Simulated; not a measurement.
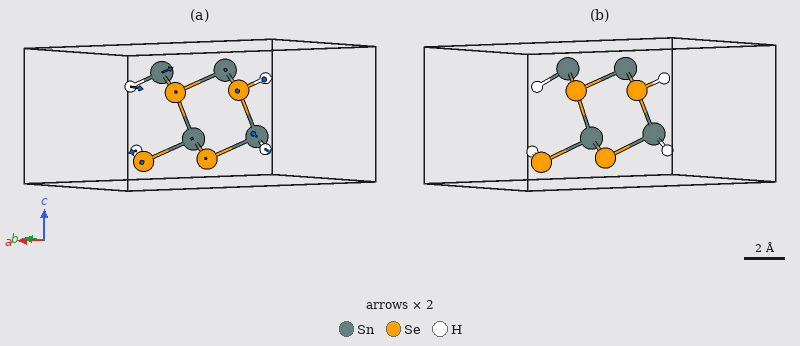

The structure of a wire of composition SnHSe before (left) and after (right) a relaxation, at one scale. The blue arrows give the displacements (the part carried along by the change of the cell is left out), 2 times their true length.

Style: ball-and-stick. Shown: the cell of the calculation, with the vacuum cut short, from a free direction.

Case: armchair ribbon, 4 formula units a period, edges capped with H.

Method: DFT PBE, scalar-relativistic, plane waves, PAW.

The input:
```yaml
crystal:
  lattice:
    - [17.3, 0.0, 0.0]
    - [0.0, 10.9, 0.0]
    - [0.0, 0.0, 6.7797015376]
  atoms:
    - { symbol: Sn, position: [0.5565644871, 0.4286591373, 0.3333333333] }
    - { symbol: Sn, position: [0.6696934613, 0.4286591373, 0.8333333333] }
    - { symbol: Sn, position: [0.3303065387, 0.4286591373, 0.3333333333] }
    - { symbol: Sn, position: [0.4434355129, 0.4286591373, 0.8333333333] }
    - { symbol: Se, position: [0.6696934613, 0.5713408627, 0.1666666667] }
    - { symbol: Se, position: [0.4434355129, 0.5713408627, 0.1666666667] }
    - { symbol: Se, position: [0.5565644871, 0.5713408627, 0.6666666667] }
    - { symbol: Se, position: [0.3303065387, 0.5713408627, 0.6666666667] }
    - { symbol: H, position: [0.7406223689, 0.5181168468, 0.7288376931] }
    - { symbol: H, position: [0.2593776311, 0.5181168468, 0.2288376931] }
    - { symbol: H, position: [0.7303129346, 0.4948857273, 0.2559739871] }
    - { symbol: H, position: [0.2696870654, 0.4948857273, 0.7559739871] }
basis:
  ecutwfc: 420
kpoints:
  mp_grid: { grid: [1, 1, 5] }
hamiltonian:
  xc: pbe
scf:
  occupations: { method: gaussian, width: 0.05 }
output:
  forces: true
  stress: true
  eigenvalues: true
  populations: true
  write_density: true
  write_potential: true
  elf: true
  volumetric_format: npy
relax:
  adjacent_minimum: "off"
  f_tol: 0.02
  max_steps: 45
  cell: { fix: [a, b, alpha, beta, gamma], stress_tol: 0.03 }
```

Command:
```bash
dft run input.yaml --threads 4 --pin off --max-ram 11264MiB --backend cpu --events-out ev --progress --plain --runs-dir out
```

Q: Summarise the run.

A: Over 9 accepted moves (11 points after the start) the energy falls by 0.146 eV per cell of the calculation. The largest force component goes from 0.88 to 0.0098 eV/Å. The line search rejected the trial step at point 1 of the run, counted from 0. The SCF was repeated once at an unchanged geometry on a basis and grid sized afresh for the cell, which shifted the energy by 0.9 meV per cell of the calculation at most. The largest moves relative to the centre of the atoms, 0.40 Å, are those of H9 and H10. By element the largest moves are H 0.40 Å, Sn 0.33 Å, Se 0.18 Å. Along the periodic axis the drawn cell goes c 6.780 → 6.851 Å (+1.0 %). Among the contacts that change: Sn2–H9 1.720 → 1.791 Å, Sn2–Se5 2.743 → 2.812 Å, Sn1–Se5 2.743 → 2.802 Å, Sn1–Se6 2.743 → 2.715 Å. Bond angles that change, for instance: Sn1–Se5–Sn2 91.0° → 82.2°, Sn2–Se7–Sn4 91.0° → 85.7°, Se5–Sn1–Se7 91.0° → 94.3°.

Cost: the PBE cell relaxation behind this (12 atoms in its input) took 1.9 min (wall time) on 4 threads of Arm Neoverse V2, with a peak memory of 1.7 GiB. The host was shared with other jobs. The program was a development build.
